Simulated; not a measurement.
System: ZnSnN2, space group R-3m, 4 atoms in the primitive cell, relaxed with r2SCAN.

```cif
data_structure
_symmetry_space_group_name_H-M 'R-3m:H'
_symmetry_Int_Tables_number 166
_cell_length_a 3.1674
_cell_length_b 3.1674
_cell_length_c 15.4495
_cell_angle_alpha 90.000
_cell_angle_beta 90.000
_cell_angle_gamma 120.000
_cell_volume 134.23
loop_
_atom_site_label
_atom_site_type_symbol
_atom_site_symmetry_multiplicity
_atom_site_Wyckoff_symbol
_atom_site_fract_x
_atom_site_fract_y
_atom_site_fract_z
_atom_site_occupancy
Zn1 Zn 3 a 0.00000 0.00000 0.00000 1
Sn1 Sn 3 b 0.66667 0.33333 0.83333 1
N1 N 6 c 0.33333 0.66667 0.91314 1
```

Method: PBE, built-in PAW set, no spin polarisation, no spin-orbit coupling, 10×10×10 k mesh, 420 eV cutoff, Fermi-Dirac smearing of 0.02 eV.

What does the calculation give for the electronic structure? The path is Γ–T–H2|H0–L–Γ–S0|S2–F–Γ.

A semiconductor. The gap along this path is 0.74 eV and indirect, from the valence-band top between Γ and S0 to the conduction-band bottom at Γ; the smallest direct gap is 0.85 eV, at F. At F the lowest conduction band lies only 0.05 eV higher. At F the top valence band lies only 0.06 eV lower. The top valence band spans 1.8 eV and the lowest conduction band 3.8 eV. The direct gaps are 0.85 eV at F, 4.46 eV at L and 3.77 eV at T.

LDA, GGA and most meta-GGA functionals understate gaps. The cell is at 7 GPa in this functional. The cell was built by a generator and needn't be a form met in nature. In reduced coordinates of the cell that was run, L is (0.5, 0, 0) and F is (0.5, 0.5, 0).

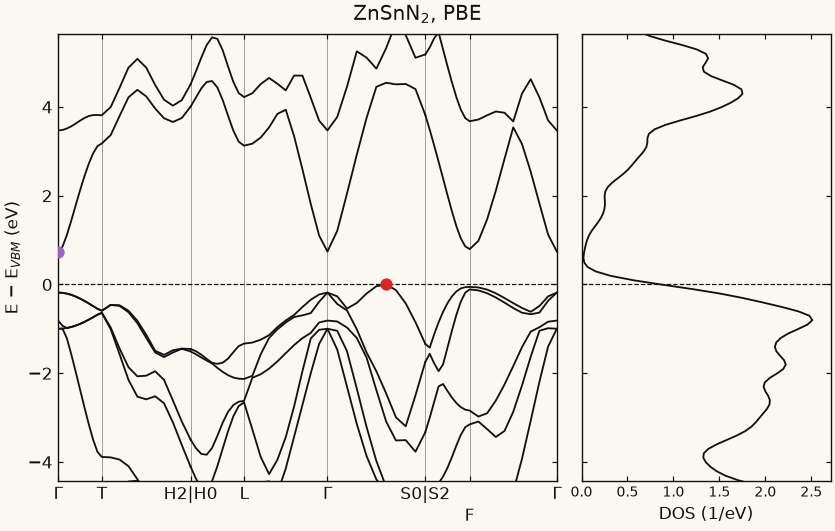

Band structure and density of states. Energies are counted from the top of the valence band. The DOS curve is built from the levels of the k mesh with Gaussians 0.55 eV wide, which also blur the band edges; ripples of that width can come from the mesh.

Cost: the PBE band structure behind this (4 atoms in its input) took 4.1 s on 2 threads of Arm Neoverse V2, with a peak memory of 0.4 GiB. The command was `dft run input.yaml --threads 2 --pin off --max-ram 2211MiB --backend cpu --events-out ev --progress --plain --runs-dir out`. The host was shared, so the time is rough. The program was a development build.
